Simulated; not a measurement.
The calculation's input:

```
crystal:
  lattice:
    - [3.34435132, 0.0, 0.0]
    - [0.0, 3.34435132, 0.0]
    - [0.0, 0.0, 3.34435132]
  atoms:
    - { symbol: K, position: [0.0, 0.0, 0.0] }
    - { symbol: F, position: [0.5, 0.5, 0.5] }
kpoints:
  mp_grid: { grid: [6, 6, 6] }
hamiltonian:
  xc: pbesol
scf:
  occupations: { method: fermi_dirac, width: 0.03 }
relax:
  f_tol: 0.01
  cell: {}
  max_steps: 120
output:
  write_density: true
  write_potential: true
  elf: true
  volumetric_format: npy
```

Launched as:

```sh
dft run input.yaml --threads 2 --pin off --max-ram 20275MiB --backend cpu --events-out ev --progress --plain --runs-dir out
```

Below, planes, directions and counts refer to the conventional cell (a = 3.18 Å, b = 3.18 Å, c = 3.18 Å, α = 90.00°, β = 90.00°, γ = 90.00°).

The fields are those of the relaxed geometry.

Space group Pm-3m; a cell that goes back to a database of computed crystals (as listed there, or changed since), not necessarily the ambient phase; started from the CsCl-221 prototype, which need not be the ambient phase.

Theory: DFT, PBEsol, plane waves, PAW.

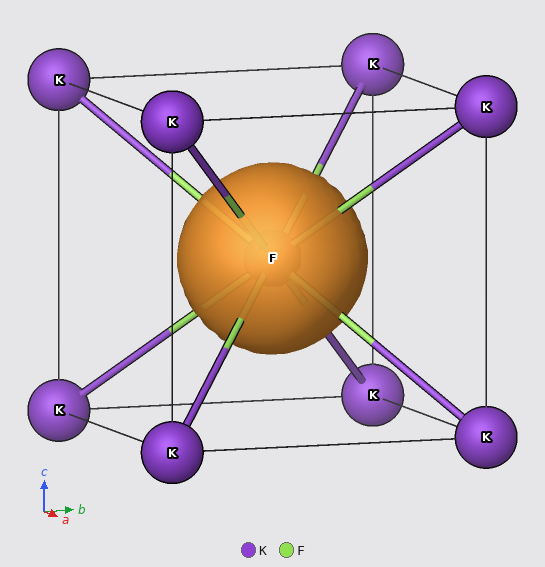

KF. Isosurface of the electron localisation function at 0.65 (orange), seen slightly off an axis. Only the valence region is drawn (cores and ρ < 0.01 e/Å³ removed). Sticks mark near contacts.

In a PAW calculation such maps are meaningful between the atoms, not at the nuclei.

Question: What do the ELF domains correspond to?

Answer: The ELF exceeds this value in one region wrapped around F (its valence shell), counted in one cell of 2 atoms. Regions shared between cells count once.

Values along some short contacts:
K–F (2.75 Å): the ELF is about 0.05 at the midpoint: a closed-shell, largely ionic contact.

Question: Does the calculation make it a metal, or give it a gap?

Answer: It is gapped, with a Kohn–Sham gap of 6.7 eV on the k-point mesh, an upper bound to the gap of this method.

Cost: the PBEsol relaxation behind this (2 atoms in its input) took 1.5 s of wall time on 2 threads of AMD EPYC 7R13 (Zen 3), with a peak memory of 0.49 GiB. The host was shared, and the program was a development build.
